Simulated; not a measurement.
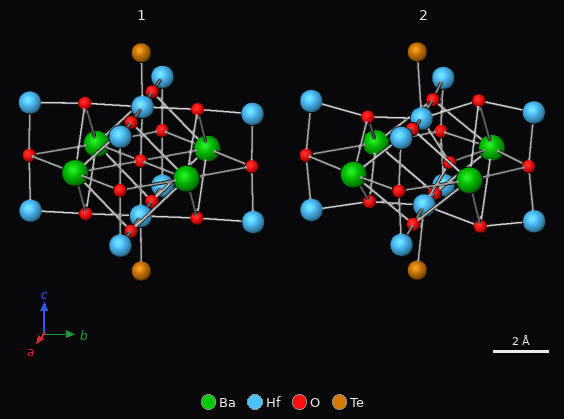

Two geometries of a defect cell of composition Ba₈Hf₈O₂₃Te (cell charge +1), drawn at one scale. One is the start of a relaxation, the other its converged end. The picture is a ball-and-stick view of the atoms within 5.0 Å of the atom that moves most (axes of the cell of the calculation (origin shifted)), seen slightly off an axis.

The calculation used DFT, PBEsol, PAW, plane waves. Set-up: plane-wave cutoff 420 eV; k-point mesh 1 × 1 × 1; mesh shifted by (0.25, 0.25, 0.25); collinear spin; atoms relaxed in a fixed cell; force threshold 0.03 eV/Å; at most 80 steps.

**Which of the two is the end point?**

Structure 2 is the relaxed one. The largest move is that of an O atom, 1.01 Å along +b. By element the largest moves are O 1.01 Å, Hf 0.45 Å, Ba 0.30 Å, Te 0.23 Å. The cell doesn't change. Some distances before and after: Ba–O 2.917 → 3.866 Å, Ba–O 2.944 → 3.857 Å, Hf–Hf 4.156 → 3.307 Å, Ba–O 2.967 → 2.502 Å. Near contacts open, among them: Ba–O (2.92 → 3.87 Å), Ba–O (2.94 → 3.86 Å). Bond angles that change, for instance: Hf–O–Hf 178.0° → 118.0°, Ba–O–Ba 89.5° → 125.0°, O–Hf–O 89.0° → 121.2°. The energy falls by 9.101 eV per cell of the calculation in 24 geometry steps. The largest force component goes from 22 to 0.0088 eV/Å.

Limits of the set-up: the periodic images lie only 8.3 Å apart, so the values are limited by the cell's size; the cell is charged, on a uniform background, and energies carry no finite-size correction.

Cost: the PBEsol relaxation behind this (40 atoms in its input) took 29 s of wall time on one NVIDIA GB200 GPU, with 8 threads of Arm Neoverse V2. Command: `dft run in.yaml --threads 8 --pin off --max-ram 118750MiB --runs-dir r --events-out ev --progress --plain --backend cuda --devices 0, --max-vram 170GiB`. The host was shared, so the time is rough. The program was a development build.
